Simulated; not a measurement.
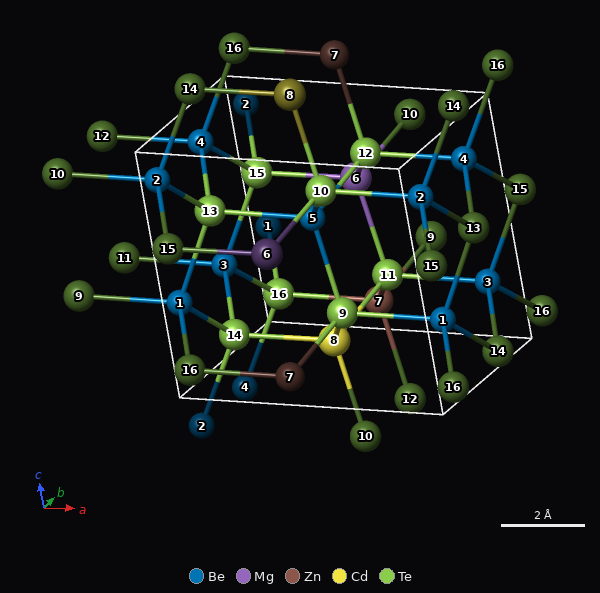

Fig. 1: The starting structure (ball-and-stick view of the cell of the calculation, seen slightly off an axis; neighbours outside the cell are drawn fainter; atoms are numbered from 1 in the order of the input). An atom can appear more than once, as a periodic image.

## Run report: MgBe$_{5}$ZnCdTe$_{8}$, geometry relaxation (part 1 of 3)

System: MgBe$_{5}$ZnCdTe$_{8}$ (16 atoms in the cell).
Method: DFT PBEsol, scalar-relativistic, plane waves, PAW, no spin polarisation.

The structure was built on a prototype by a generator; it need not be a known phase. It belongs to a series of runs on one base structure; here: elements placed on the wurtzite lattice with unlike neighbours. Figures and captions count atoms from 1; the log counts them from 0 in places.

**The program's output**
```
Engine: dft, x86_64-unknown-linux-gnu
Pseudopotentials: kind: paw
Pseudopotential: Be, paw, valence charge 2, recommended cutoff 420 eV (normal), Be.paw
Pseudopotential: Mg, paw, valence charge 10, recommended cutoff 420 eV (normal), Mg.paw
Pseudopotential: Zn, paw, valence charge 12, recommended cutoff 420 eV (normal), Zn.paw
Pseudopotential: Cd, paw, valence charge 20, recommended cutoff 420 eV (normal), Cd.paw
Pseudopotential: Te, paw, valence charge 16, recommended cutoff 420 eV (normal), Te.paw
Functional definition: PBEsol
  exchange = pbesol_x
  correlation = pbesol_c
Crystal: 16 atoms, lattice volume = 376.711 Å³
Basis set: ecut = 420 eV, 7385 PW (Γ), exchange–correlation on 90×120×120 points (8 copies of the dense FFT grid, shifted against one another)
Bands: 108, of which v1, the nominal top of the filled ones, is band 90 counted from 1 (89 counted from 0)
Symmetry: 1 space group operations
k-points: 4 of 8 (time reversal used)
Non-local potential: Be, projectors of the file, l = 0: 2, l = 1: 2, l = 2: 1
Non-local potential: Mg, projectors of the file, l = 0: 3, l = 1: 2, l = 2: 1
Non-local potential: Zn, projectors of the file, l = 0: 2, l = 1: 2, l = 2: 3, l = 3: 1
Non-local potential: Cd, projectors of the file, l = 0: 3, l = 1: 2, l = 2: 2, l = 3: 1
Non-local potential: Te, projectors of the file, l = 0: 2, l = 1: 2, l = 2: 2, l = 3: 2
PAW form: soft (Blöchl's): semilocal exchange-correlation on the pseudo side does not see the compensation charge
PAW frozen core: Be, regenerated for the run's functional, and the local potential with it (the file was generated under x = pbe(κ = 0.804, μ = 0.2195149727645171), c = pbe(β = 0.06672455060314922))
PAW frozen core: Mg, regenerated for the run's functional, and the local potential with it (the file was generated under x = pbe(κ = 0.804, μ = 0.2195149727645171), c = pbe(β = 0.06672455060314922))
PAW frozen core: Zn, regenerated for the run's functional, and the local potential with it (the file was generated under x = pbe(κ = 0.804, μ = 0.2195149727645171), c = pbe(β = 0.06672455060314922))
PAW frozen core: Cd, regenerated for the run's functional, and the local potential with it (the file was generated under x = pbe(κ = 0.804, μ = 0.2195149727645171), c = pbe(β = 0.06672455060314922))
PAW frozen core: Te, regenerated for the run's functional, and the local potential with it (the file was generated under x = pbe(κ = 0.804, μ = 0.2195149727645171), c = pbe(β = 0.06672455060314922))
PAW one-centre angular grid: Be, 110 points (default); XC on 64 Gauss nodes
PAW one-centre angular grid: Mg, 110 points (default); XC on 64 Gauss nodes
PAW one-centre angular grid: Zn, 590 points (default); XC on 64 Gauss nodes
PAW one-centre angular grid: Cd, 590 points (default); XC on 64 Gauss nodes
PAW one-centre angular grid: Te, 590 points (default); XC on 64 Gauss nodes
Initial density: superposition of atomic densities (neutral atoms: chi_scale 0, normalization atom), corrected by the library's trained network
Initial wavefunctions: pseudopotential atomic-orbital guess
Functional: x = pbesol(κ = 0.804, μ = 0.12345679012345678), c = pbesol(β = 0.046)
SCF iter   1: F=—  HF=-69043.942261 eV  |F-HF|=—  |Δ(HF+E_count)|=         —  Δρ=3.20e-3  dr2=3.80e-2  ethr=1.77e-3  ⟨swp⟩=10.8  Hψ=2017  notcnv=0
preconditioner: auto → Resta (q_TF=auto, 2.412 Å⁻¹)  ε∞=4.2  [insulator: Δε(μ)=2.618 eV  Ē_g=9.728 eV  σ=0.100 eV  W_gap=1.00  n_scr=82 (ndim 8)  ℏωp=17.5 eV  f_vac=0.036  D(μ)=0.00/eV (n_scr^D=0)  ε∞_Penn≈4.2]
SCF iter   2: F=—  HF=-69043.930368 eV  |F-HF|=—  |Δ(HF+E_count)|=   1.19e-2  Δρ=1.30e-3  dr2=8.53e-3  ethr=2.11e-5  ⟨swp⟩=2.0  Hψ=831  notcnv=0
SCF iter   3: F=—  HF=-69043.929192 eV  |F-HF|=—  |Δ(HF+E_count)|=   1.18e-3  Δρ=7.87e-4  dr2=2.15e-3  ethr=4.74e-6  ⟨swp⟩=2.0  Hψ=498  notcnv=0
SCF iter   4: F=—  HF=-69043.928691 eV  |F-HF|=—  |Δ(HF+E_count)|=   5.01e-4  Δρ=2.75e-4  dr2=3.58e-4  ethr=1.20e-6  ⟨swp⟩=2.0  Hψ=502  notcnv=0
SCF iter   5: F=—  HF=-69043.928716 eV  |F-HF|=—  |Δ(HF+E_count)|=   2.55e-5  Δρ=1.00e-4  dr2=5.24e-5  ethr=1.99e-7  ⟨swp⟩=2.0  Hψ=551  notcnv=0
SCF iter   6: F=—  HF=-69043.928817 eV  |F-HF|=—  |Δ(HF+E_count)|=   1.00e-4  Δρ=3.07e-5  dr2=4.00e-6  ethr=2.91e-8  ⟨swp⟩=2.0  Hψ=734  notcnv=0
SCF iter   7: F=—  HF=-69043.928820 eV  |F-HF|=—  |Δ(HF+E_count)|=   3.58e-6  Δρ=8.22e-6  dr2=3.66e-7  ethr=2.22e-9  ⟨swp⟩=2.0  Hψ=734  notcnv=0
SCF iter   8: F=-69043.928821 eV  HF=-69043.928821 eV  |F-HF|=2.97e-8  |Δ(HF+E_count)|=   5.59e-7  Δρ=2.77e-6  dr2=3.86e-8  ethr=5.56e-11  ⟨swp⟩=11.2  Hψ=2274  notcnv=0
SCF 1 converged in 8 iterations: F = -69043.928821 eV  dr2 = 3.86e-8
  greatest PAW one-centre occupation: 1.000 electrons in one spin orbital (limit 2), on the Cd atom at site 7 (counted from 0), in its partial waves of l = 0
relax step   1: F+E_penalty+E_count = -69043.92882086 eV  Δ(F+E_penalty+E_count) = +0.000e0 eV  max|allowed force component| = 3.273e0 eV/Å  Δτ_max = 0.0000 Å  P = +7.421 GPa  Ω = 376.711 Å³  (8 SCF iters, dr2 threshold 1.00e-7 eV, accepted)
Crystal: 16 atoms, lattice volume = 395.296 Å³
Basis set: ecut = 420 eV, 7717 PW (Γ), exchange–correlation on 90×120×120 points (8 copies of the dense FFT grid, shifted against one another)
Initial density: handed on by an earlier stage of this run
Initial wavefunctions: those handed on with the density
iter 1 solved again at ethr=8.11e-5 eV; its pass at ethr=3.10e-3 eV (dr2=1.46e-1 eV) is discarded
SCF iter   1: F=—  HF=-69046.333808 eV  |F-HF|=—  |Δ(HF+E_count)|=         —  Δρ=6.14e-3  dr2=1.51e-1  ethr=8.11e-5  ⟨swp⟩=2.0  Hψ=2239  notcnv=0
preconditioner: auto → Resta (q_TF=auto, 2.393 Å⁻¹)  ε∞=4.2  [insulator: Δε(μ)=2.426 eV  Ē_g=9.511 eV  σ=0.100 eV  W_gap=1.00  n_scr=82 (ndim 8)  ℏωp=17.1 eV  f_vac=0.045  D(μ)=0.00/eV (n_scr^D=0)  ε∞_Penn≈4.2]
SCF iter   2: F=—  HF=-69046.307846 eV  |F-HF|=—  |Δ(HF+E_count)|=   2.60e-2  Δρ=3.17e-3  dr2=3.79e-2  ethr=8.11e-5  ⟨swp⟩=2.0  Hψ=511  notcnv=0
SCF iter   3: F=—  HF=-69046.303862 eV  |F-HF|=—  |Δ(HF+E_count)|=   3.98e-3  Δρ=1.35e-3  dr2=5.49e-3  ethr=2.11e-5  ⟨swp⟩=2.0  Hψ=582  notcnv=0
SCF iter   4: F=—  HF=-69046.302418 eV  |F-HF|=—  |Δ(HF+E_count)|=   1.44e-3  Δρ=6.02e-4  dr2=1.27e-3  ethr=3.05e-6  ⟨swp⟩=2.5  Hψ=600  notcnv=0
SCF iter   5: F=—  HF=-69046.302370 eV  |F-HF|=—  |Δ(HF+E_count)|=   4.78e-5  Δρ=1.69e-4  dr2=2.03e-4  ethr=7.07e-7  ⟨swp⟩=2.0  Hψ=570  notcnv=0
SCF iter   6: F=—  HF=-69046.302445 eV  |F-HF|=—  |Δ(HF+E_count)|=   7.49e-5  Δρ=5.64e-5  dr2=2.00e-5  ethr=1.13e-7  ⟨swp⟩=2.0  Hψ=534  notcnv=0
SCF iter   7: F=-69046.302462 eV  HF=-69046.302461 eV  |F-HF|=1.67e-6  |Δ(HF+E_count)|=   1.53e-5  Δρ=1.71e-5  dr2=1.47e-6  ethr=8.89e-10  ⟨swp⟩=9.2  Hψ=2697  notcnv=0
SCF 2 converged in 7 iterations: F = -69046.302462 eV  dr2 = 1.47e-6
relax step   2: F+E_penalty+E_count = -69046.30246219 eV  Δ(F+E_penalty+E_count) = -2.374e0 eV  max|allowed force component| = 8.628e-1 eV/Å  Δτ_max = 0.1950 Å  P = +2.158 GPa  Ω = 395.296 Å³  energy of the carried Pulay correction = -3.417e-3 eV  (7 SCF iters, dr2 threshold 1.60e-6 eV, accepted)
Crystal: 16 atoms, lattice volume = 404.241 Å³
Basis set: ecut = 420 eV, 7879 PW (Γ), exchange–correlation on 90×120×120 points (8 copies of the dense FFT grid, shifted against one another)
iter 1 solved again at ethr=6.33e-5 eV; its pass at ethr=3.10e-3 eV (dr2=1.14e-1 eV) is discarded
SCF iter   1: F=—  HF=-69046.659544 eV  |F-HF|=—  |Δ(HF+E_count)|=         —  Δρ=5.80e-3  dr2=1.18e-1  ethr=6.33e-5  ⟨swp⟩=2.0  Hψ=2232  notcnv=0
preconditioner: auto → Resta (q_TF=auto, 2.384 Å⁻¹)  ε∞=4.3  [insulator: Δε(μ)=2.164 eV  Ē_g=9.350 eV  σ=0.100 eV  W_gap=1.00  n_scr=94 (ndim 8)  ℏωp=16.9 eV  f_vac=0.039  D(μ)=0.00/eV (n_scr^D=0)  ε∞_Penn≈4.3]
SCF iter   2: F=—  HF=-69046.637994 eV  |F-HF|=—  |Δ(HF+E_count)|=   2.16e-2  Δρ=2.97e-3  dr2=2.79e-2  ethr=6.33e-5  ⟨swp⟩=2.2  Hψ=599  notcnv=0
SCF iter   3: F=—  HF=-69046.634862 eV  |F-HF|=—  |Δ(HF+E_count)|=   3.13e-3  Δρ=9.68e-4  dr2=2.91e-3  ethr=1.55e-5  ⟨swp⟩=2.0  Hψ=764  notcnv=0
SCF iter   4: F=—  HF=-69046.634369 eV  |F-HF|=—  |Δ(HF+E_count)|=   4.93e-4  Δρ=5.44e-4  dr2=9.33e-4  ethr=1.62e-6  ⟨swp⟩=3.0  Hψ=614  notcnv=0
SCF iter   5: F=—  HF=-69046.634154 eV  |F-HF|=—  |Δ(HF+E_count)|=   2.14e-4  Δρ=1.47e-4  dr2=1.15e-4  ethr=5.18e-7  ⟨swp⟩=2.0  Hψ=552  notcnv=0
SCF iter   6: F=—  HF=-69046.634160 eV  |F-HF|=—  |Δ(HF+E_count)|=   5.11e-6  Δρ=5.12e-5  dr2=1.33e-5  ethr=6.41e-8  ⟨swp⟩=2.0  Hψ=742  notcnv=0
SCF iter   7: F=-69046.634165 eV  HF=-69046.634164 eV  |F-HF|=7.41e-7  |Δ(HF+E_count)|=   4.33e-6  Δρ=1.22e-5  dr2=8.59e-7  ethr=8.89e-10  ⟨swp⟩=8.2  Hψ=2595  notcnv=0
SCF 3 converged in 7 iterations: F = -69046.634165 eV  dr2 = 8.59e-7
relax step   3: F+E_penalty+E_count = -69046.63416466 eV  Δ(F+E_penalty+E_count) = -3.317e-1 eV  max|allowed force component| = 6.394e-1 eV/Å  Δτ_max = 0.1946 Å  P = +0.261 GPa  Ω = 404.241 Å³  energy of the carried Pulay correction = -5.004e-3 eV  (7 SCF iters, dr2 threshold 1.60e-6 eV, accepted)
Crystal: 16 atoms, lattice volume = 406.667 Å³
Basis set: ecut = 420 eV, 7897 PW (Γ), exchange–correlation on 90×120×120 points (8 copies of the dense FFT grid, shifted against one another)
iter 1 solved again at ethr=8.09e-6 eV; its pass at ethr=3.10e-3 eV (dr2=1.46e-2 eV) is discarded
SCF iter   1: F=—  HF=-69046.685900 eV  |F-HF|=—  |Δ(HF+E_count)|=         —  Δρ=2.05e-3  dr2=1.53e-2  ethr=8.09e-6  ⟨swp⟩=2.0  Hψ=2187  notcnv=0
preconditioner: auto → Resta (q_TF=auto, 2.382 Å⁻¹)  ε∞=4.3  [insulator: Δε(μ)=2.158 eV  Ē_g=9.301 eV  σ=0.100 eV  W_gap=1.00  n_scr=90 (ndim 8)  ℏωp=16.9 eV  f_vac=0.041  D(μ)=0.00/eV (n_scr^D=0)  ε∞_Penn≈4.3]
SCF iter   2: F=—  HF=-69046.683344 eV  |F-HF|=—  |Δ(HF+E_count)|=   2.56e-3  Δρ=1.14e-3  dr2=4.60e-3  ethr=8.09e-6  ⟨swp⟩=1.2  Hψ=433  notcnv=0
SCF iter   3: F=—  HF=-69046.682682 eV  |F-HF|=—  |Δ(HF+E_count)|=   6.62e-4  Δρ=2.22e-4  dr2=1.94e-4  ethr=2.55e-6  ⟨swp⟩=2.0  Hψ=676  notcnv=0
SCF iter   4: F=—  HF=-69046.682906 eV  |F-HF|=—  |Δ(HF+E_count)|=   2.24e-4  Δρ=2.32e-4  dr2=1.39e-4  ethr=1.08e-7  ⟨swp⟩=3.0  Hψ=612  notcnv=0
SCF iter   5: F=—  HF=-69046.682835 eV  |F-HF|=—  |Δ(HF+E_count)|=   7.07e-5  Δρ=3.49e-5  dr2=6.42e-6  ethr=7.72e-8  ⟨swp⟩=3.0  Hψ=568  notcnv=0
SCF iter   6: F=-69046.682836 eV  HF=-69046.682835 eV  |F-HF|=2.38e-7  |Δ(HF+E_count)|=   5.37e-7  Δρ=1.26e-5  dr2=8.53e-7  ethr=8.89e-10  ⟨swp⟩=8.0  Hψ=2097  notcnv=0
SCF 4 converged in 6 iterations: F = -69046.682836 eV  dr2 = 8.53e-7
relax step   4: F+E_penalty+E_count = -69046.68283568 eV  Δ(F+E_penalty+E_count) = -4.867e-2 eV  max|allowed force component| = 6.521e-2 eV/Å  Δτ_max = 0.0944 Å  P = -0.037 GPa  Ω = 406.667 Å³  energy of the carried Pulay correction = -5.429e-3 eV  (6 SCF iters, dr2 threshold 1.60e-6 eV, accepted)
Crystal: 16 atoms, lattice volume = 406.290 Å³
Basis set: ecut = 420 eV, 7891 PW (Γ), exchange–correlation on 90×120×120 points (8 copies of the dense FFT grid, shifted against one another)
iter 1 solved again at ethr=5.61e-7 eV; its pass at ethr=3.10e-3 eV (dr2=1.01e-3 eV) is discarded
SCF iter   1: F=—  HF=-69046.686029 eV  |F-HF|=—  |Δ(HF+E_count)|=         —  Δρ=5.98e-4  dr2=1.27e-3  ethr=5.61e-7  ⟨swp⟩=3.0  Hψ=2120  notcnv=0
preconditioner: auto → Resta (q_TF=auto, 2.382 Å⁻¹)  ε∞=4.3  [insulator: Δε(μ)=2.154 eV  Ē_g=9.298 eV  σ=0.100 eV  W_gap=1.00  n_scr=94 (ndim 8)  ℏωp=16.9 eV  f_vac=0.039  D(μ)=0.00/eV (n_scr^D=0)  ε∞_Penn≈4.3]
SCF iter   2: F=—  HF=-69046.685823 eV  |F-HF|=—  |Δ(HF+E_count)|=   2.06e-4  Δρ=3.17e-4  dr2=3.30e-4  ethr=5.61e-7  ⟨swp⟩=2.0  Hψ=763  notcnv=0
SCF iter   3: F=—  HF=-69046.685813 eV  |F-HF|=—  |Δ(HF+E_count)|=   1.00e-5  Δρ=7.72e-5  dr2=2.15e-5  ethr=1.83e-7  ⟨swp⟩=2.0  Hψ=788  notcnv=0
SCF iter   4: F=—  HF=-69046.685977 eV  |F-HF|=—  |Δ(HF+E_count)|=   1.64e-4  Δρ=5.90e-5  dr2=9.72e-6  ethr=1.19e-8  ⟨swp⟩=3.0  Hψ=598  notcnv=0
SCF iter   5: F=—  HF=-69046.685973 eV  |F-HF|=—  |Δ(HF+E_count)|=   4.32e-6  Δρ=1.33e-5  dr2=9.65e-7  ethr=5.40e-9  ⟨swp⟩=2.8  Hψ=549  notcnv=0
SCF iter   6: F=-69046.685973 eV  HF=-69046.685973 eV  |F-HF|=3.29e-9  |Δ(HF+E_count)|=   5.87e-8  Δρ=4.09e-6  dr2=9.89e-8  ethr=1.48e-10  ⟨swp⟩=7.0  Hψ=2038  notcnv=0
SCF 5 converged in 6 iterations: F = -69046.685973 eV  dr2 = 9.89e-8
relax step   5: F+E_penalty+E_count = -69046.68597292 eV  Δ(F+E_penalty+E_count) = -3.137e-3 eV  max|allowed force component| = 1.453e-2 eV/Å  Δτ_max = 0.0147 Å  P = +0.014 GPa  Ω = 406.290 Å³  energy of the carried Pulay correction = -5.363e-3 eV  (6 SCF iters, dr2 threshold 2.66e-7 eV, accepted)
Basis set: ecut = 420 eV, 7891 PW (Γ), exchange–correlation on 96×120×120 points (8 copies of the dense FFT grid, shifted against one another)
Initial wavefunctions: pseudopotential atomic-orbital guess (no wavefunctions were taken with the density)
iter 1 solved again at ethr=2.06e-6 eV; its pass at ethr=3.10e-3 eV (dr2=3.71e-3 eV) is discarded
SCF iter   1: F=—  HF=-69046.686443 eV  |F-HF|=—  |Δ(HF+E_count)|=         —  Δρ=3.73e-4  dr2=1.67e-5  ethr=2.06e-6  ⟨swp⟩=3.0  Hψ=2964  notcnv=0
eigensolver tolerance schedule: the retry pair's looser diagonalisation over-reported the residual by 220.51 of it (diagonalisation noise at 0.17 of the residual, at the tolerance the schedule requests for it); recorded, not acted on — ethr = c·dr2/N_el stays at c = 1.0e-1
preconditioner: auto → Resta (q_TF=auto, 2.382 Å⁻¹)  ε∞=4.3  [insulator: Δε(μ)=2.156 eV  Ē_g=9.300 eV  σ=0.100 eV  W_gap=1.00  n_scr=94 (ndim 8)  ℏωp=16.9 eV  f_vac=0.039  D(μ)=0.00/eV (n_scr^D=0)  ε∞_Penn≈4.3]
SCF iter   2: F=—  HF=-69046.689837 eV  |F-HF|=—  |Δ(HF+E_count)|=   3.39e-3  Δρ=1.91e-4  dr2=6.32e-6  ethr=9.30e-9  ⟨swp⟩=2.0  Hψ=792  notcnv=0
SCF iter   3: F=—  HF=-69046.691081 eV  |F-HF|=—  |Δ(HF+E_count)|=   1.24e-3  Δρ=4.03e-5  dr2=1.31e-6  ethr=3.51e-9  ⟨swp⟩=2.0  Hψ=600  notcnv=0
SCF iter   4: F=—  HF=-69046.691113 eV  |F-HF|=—  |Δ(HF+E_count)|=   3.20e-5  Δρ=9.83e-6  dr2=6.26e-8  ethr=7.28e-10  ⟨swp⟩=2.0  Hψ=548  notcnv=0
SCF iter   5: F=—  HF=-69046.691115 eV  |F-HF|=—  |Δ(HF+E_count)|=   2.39e-6  Δρ=1.89e-6  dr2=8.42e-9  ethr=3.48e-11  ⟨swp⟩=3.0  Hψ=760  notcnv=0
SCF iter   6: F=-69046.691115 eV  HF=-69046.691115 eV  |F-HF|=3.78e-9  |Δ(HF+E_count)|=   5.83e-8  Δρ=7.25e-7  dr2=2.54e-9  ethr=3.20e-12  ⟨swp⟩=6.0  Hψ=1639  notcnv=0
SCF 6 converged in 6 iterations: F = -69046.691115 eV  dr2 = 2.54e-9
relax step   6: F+E_penalty+E_count = -69046.69111542 eV  Δ(F+E_penalty+E_count) = -5.143e-3 eV  max|allowed force component| = 1.462e-2 eV/Å  Δτ_max = 0.0000 Å  P = +0.012 GPa  Ω = 406.290 Å³  stress off target by 3.25e-2 GPa  SCF on the basis re-selected at this cell (its energy is not comparable with the rows above)  (6 SCF iters)
```

Time and hardware: the PBEsol cell relaxation behind this (16 atoms in its input) took 25 s (wall time) on 4 threads of Intel Xeon 6975P-C (Granite Rapids), with a peak memory of 1.2 GiB. The command was `dft run input.yaml --threads 4 --pin off --max-ram 9216MiB --backend cpu --events-out ev --progress --plain --runs-dir out`. The host was shared, and the program was a development build.
